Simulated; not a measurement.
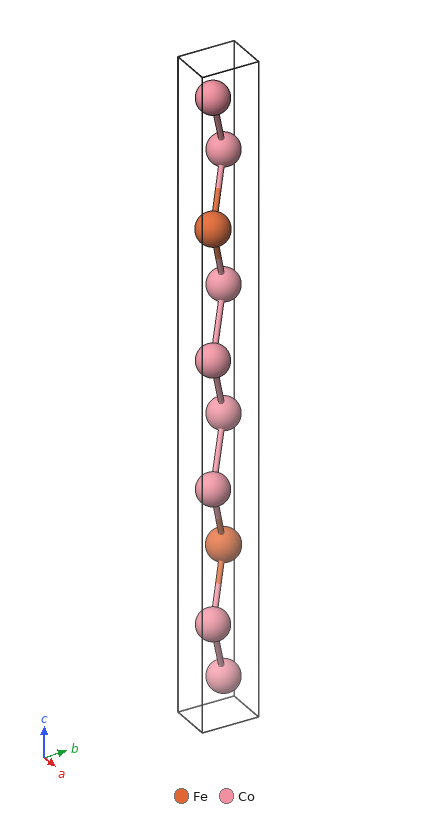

An orthographic ball-and-stick view of the structure, slightly off an axis. The frame is the conventional unit cell; atoms at its boundary are shown with their periodic copies. Cell: a = 2.50 Å, b = 2.50 Å, c = 20.52 Å, α = 90.00°, β = 90.00°, γ = 120.00°.

Provenance: a structure type filled with these elements by a generator (whether the compound takes this form wasn't checked). Earlier steps of the study, as a rule a relaxation of our own, may have changed the cell and positions, so they can lie some per cent off the listed ones. It went into a calculation with the program.

> In words:

Chemical formula FeCo$_{4}$. Space group: P6_3/mmc (No. 194). Lattice: primitive hexagonal. With Z = 2, the cell contains 2 Fe, 8 Co. The neighbours of Fe are six Fe and six Co in an anticuboctahedral arrangement (about 2.5 Å to Fe, 2.6 Å to Co). Co takes two kinds of site: 4f with twelve Co in an anticuboctahedral arrangement at about 2.5 Å; 4f with nine Co and three Fe in an anticuboctahedral arrangement (about 2.5 Å to Co, 2.6 Å to Fe). The bonds build a three-dimensional framework.

All computed values are from the program, DFT PBE, scalar-relativistic, plane waves, PAW. Settings: a basis cut at 420 eV, Brillouin-zone sampling on an 18×18×2 mesh, Gaussian smearing of 0.1 eV, collinear spins.

> Which atoms carry magnetic moments in this run, and how do they order?

The state reached is ferromagnetic. Sizes: Fe 2.5 μB and Co 1.7 μB; net moment 17.8 μB in the run's cell of 10 atoms.

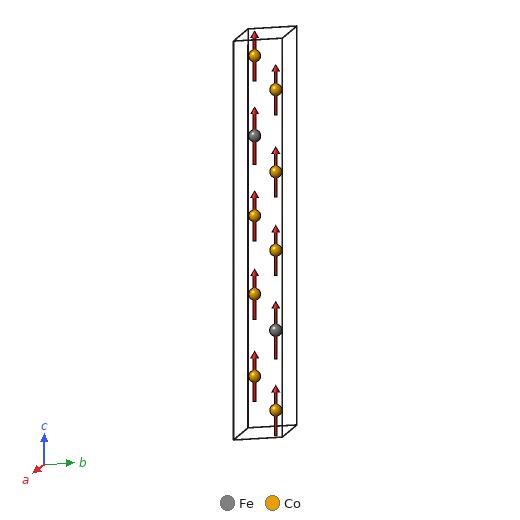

Site moments above 0.25 μB as arrows, small induced ones on non-metal atoms left out (red along the largest or up, blue against, purple across). The run's cell of 10 atoms is drawn.

> Is it conducting or gapped at this level?

No gap: in this calculation bands cross the Fermi level.

> Predict the Bader charges.

Fe +0.09 e; Co -0.04 to 0.00 e.

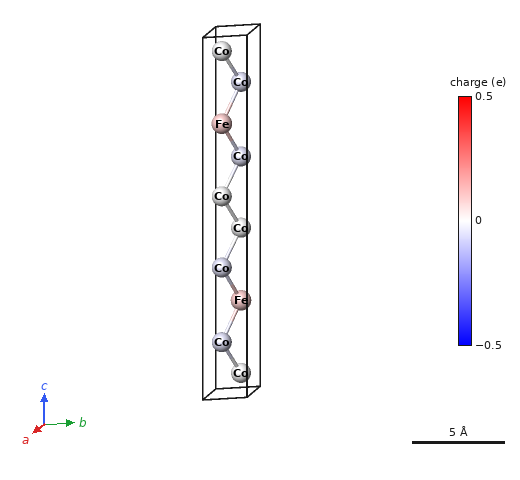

The atoms coloured by those charges. The run's cell of 10 atoms is drawn.

> Is the structure in equilibrium?

Yes. All forces vanish to within 0.01 eV/Å. The pressure is 0.0 GPa, close to zero.

Cost: the run behind this (10 atoms in its input, 2 SCF iterations) took 93 s on 4 threads of Intel Xeon Platinum 8375C (Ice Lake), with a peak memory of 1.6 GiB. The command was `dft run input.yaml --threads 4 --pin off --max-ram 8192MiB --backend cpu --events-out ev --progress --plain --runs-dir out`. The host was shared, so the time is rough. The program was a development build.
